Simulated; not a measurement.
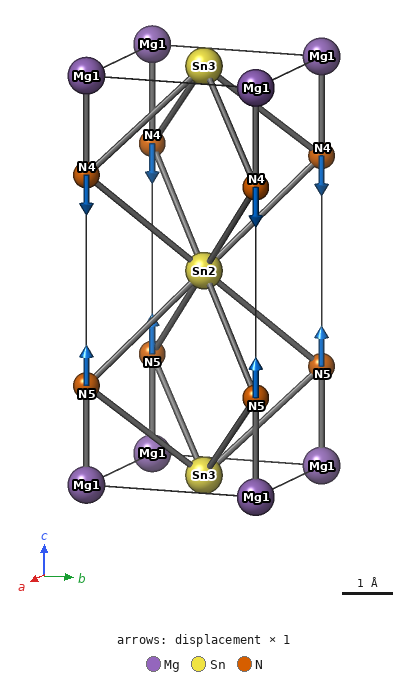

This is a relaxation of solid MgSn$_{2}$N$_{2}$ (a generated structure, set up in P4/mmm) (coarse preliminary run). The starting structure is drawn; blue arrows show the displacements (the part carried along by the change of the cell is left out), at their true length.

The picture is a ball-and-stick view of the cell of the calculation, seen slightly off an axis.

Theory: DFT PBE, scalar-relativistic, plane waves, PAW.

Input
```yaml
crystal:
  lattice:
    - [3.691043, 0.0, 0.0]
    - [0.0, 3.691043, 0.0]
    - [0.0, 0.0, 8.46032076]
  atoms:
    - { symbol: Mg, position: [0.0, 0.0, 0.0] }
    - { symbol: Sn, position: [0.5, 0.5, 0.5] }
    - { symbol: Sn, position: [0.5, 0.5, 0.0] }
    - { symbol: "N", position: [0.0, 0.0, 0.75732362] }
    - { symbol: "N", position: [0.0, 0.0, 0.24267638] }
basis:
  ecutwfc: 420
kpoints:
  mp_grid: { grid: [6, 6, 2] }
hamiltonian:
  xc: pbe
scf:
  occupations: { method: gaussian, width: 0.1 }
  lower_state_search: "off"
output:
  forces: true
  stress: true
  eigenvalues: true
relax:
  adjacent_minimum: "off"
  f_tol: 0.04
  max_steps: 70
  cell: { stress_tol: 0.4 }
```

Command:
```bash
dft run input.yaml --threads 1 --pin off --max-ram 2560MiB --backend cpu --events-out ev --progress --plain --runs-dir out
```

> Which element moves most?

Nitrogen: up to 0.85 Å, against 0.00 Å for tin.

> Describe the change and its energy.

The largest moves relative to the cell, 0.85 Å, are those of N4 and N5. N4 goes along −c. Sn and Mg stay in place. The volume changes by +3.7 %, with a = b 3.691 → 4.657 Å (+26.2 %), c 8.460 → 5.513 Å (−34.8 %). Near-neighbour distances that change, for instance: N4–N5 4.354 → 1.133 Å, Sn2–Sn3 4.230 → 2.756 Å, Mg1–Sn3 2.610 → 3.293 Å, Sn3–N4 3.321 → 3.955 Å. New near contacts form: N4–N5 (4.35 → 1.13 Å), Sn2–Sn3 (4.23 → 2.76 Å). The space group stays P4/mmm (No. 123). After 17 accepted moves (19 points after the start) the energy has fallen by 1458 meV per atom. The largest force component goes from 0.014 to 0.0066 eV/Å. The pressure goes from −3.24 to 0.26 GPa. The SCF was repeated twice at an unchanged geometry on a basis and grid sized afresh for the cell, which shifted the energy by 54.6 meV per atom at most.

Limits of the set-up: the k-point mesh may be coarse for a cell with partly filled bands.

The PBE cell relaxation behind this (5 atoms in its input) took 1.8 min on one thread of Intel Xeon at 2.7 GHz, with a peak memory of 0.43 GiB. The host was shared with other jobs. The program was a development build.
